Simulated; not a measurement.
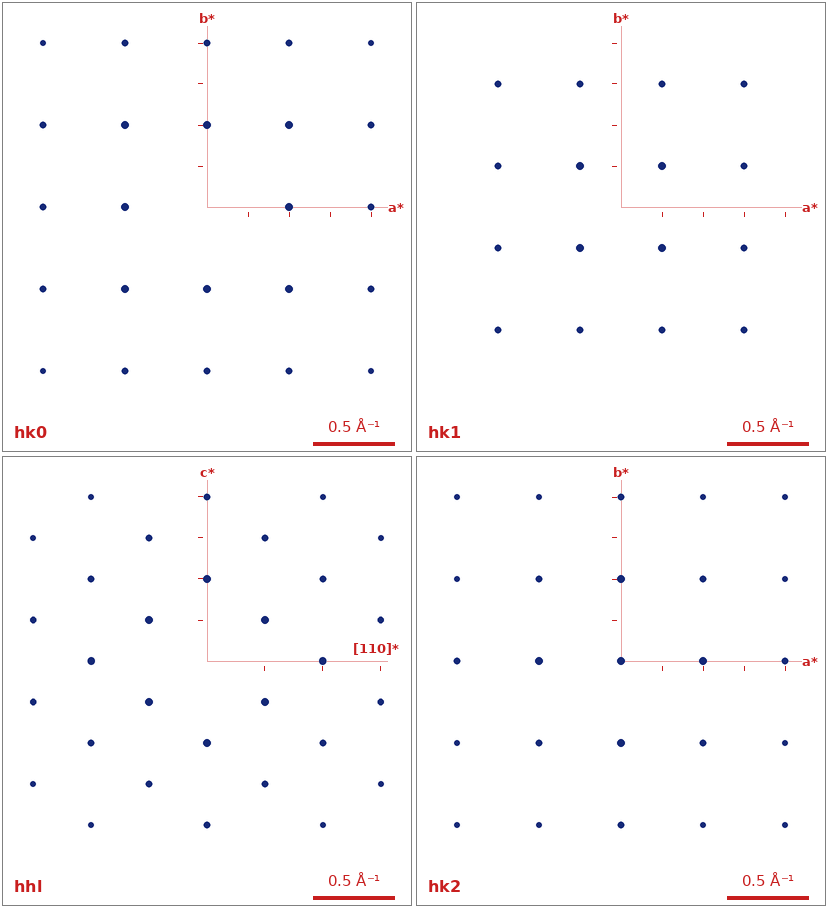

Four undistorted layers of reciprocal space, calculated for a single crystal (X-rays, kinematic |F|², B = 0.5 Å²). Tick marks count the reciprocal lattice steps of the conventional cell along each axis.

The compound is Pt. Structure: the geometry relaxed with the program, DFT r2SCAN, scalar-relativistic, plane waves, PAW; the starting structure was generated, so it need not be a known form of this composition.

What cell do the layers give?

a* = 0.254, b* = 0.254, c* = 0.254 Å⁻¹; the cell is cubic with a = 3.94 Å.

Which reflection conditions do the layers show?

Reflections are present only under these conditions. hkl: h + k = 2n, h + l = 2n; hk0: h = 2n, k = 2n; hhl: h + l = 2n; h00: h = 2n. The lattice is face-centred (F).

Which space groups fit?

The intensities have Laue symmetry m-3m (the hk0 layer shows 4mm, hk1 shows 4mm). With these conditions the candidates are F432 (No. 209), F-43m (No. 216), Fm-3m (No. 225). Diffraction geometry alone does not choose among them; the structure has Fm-3m.

Time and hardware: the r2SCAN cell relaxation behind this took 85 s (wall time) on one thread (processor not recorded). The program was a development build.
